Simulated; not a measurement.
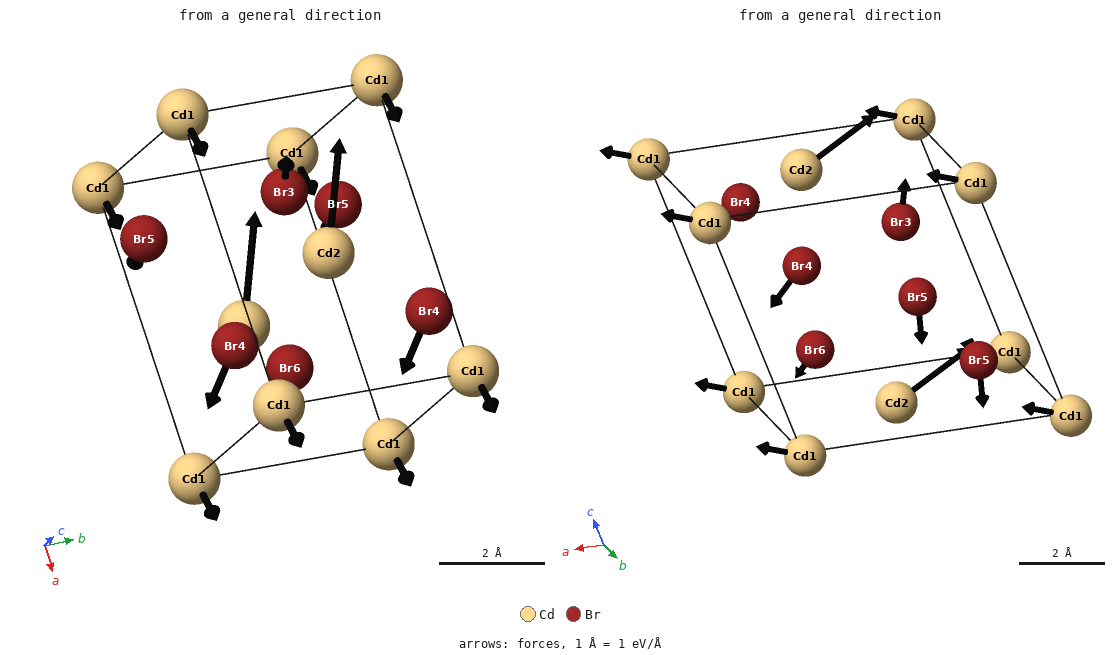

We look at a spheres-only model of the crystal from two general directions. The simulation cell is outlined; an atom on or near a face, edge or corner is repeated at each equivalent position. The arrows are the computed forces on the atoms.

System: CdBr₂. Setup: DFT, PAW plane waves, r2SCAN; a 500 eV plane-wave basis, a 3×5×3 k-point grid, Gaussian smearing of 0.21 eV, no spin polarisation.

Question: Has this structure been optimised to equilibrium?

Answer: No. The atoms still feel forces of up to about 1.8 eV/Å, far above a usual threshold of 0.01 to 0.03 eV/Å.

Question: Which atom is furthest from force balance?

Answer: Cd2, about 1.8 eV/Å.

About the cell: it is a generated cell, made by putting these elements into a known structure type (the compound may or may not exist in this form), with the atoms shaken, and it is unrelaxed. An electronic-structure calculation with the program was run on it.

Timing: the run behind this (6 atoms in its input) needed 30 s of wall time on one thread (processor not recorded). The program was a development build.
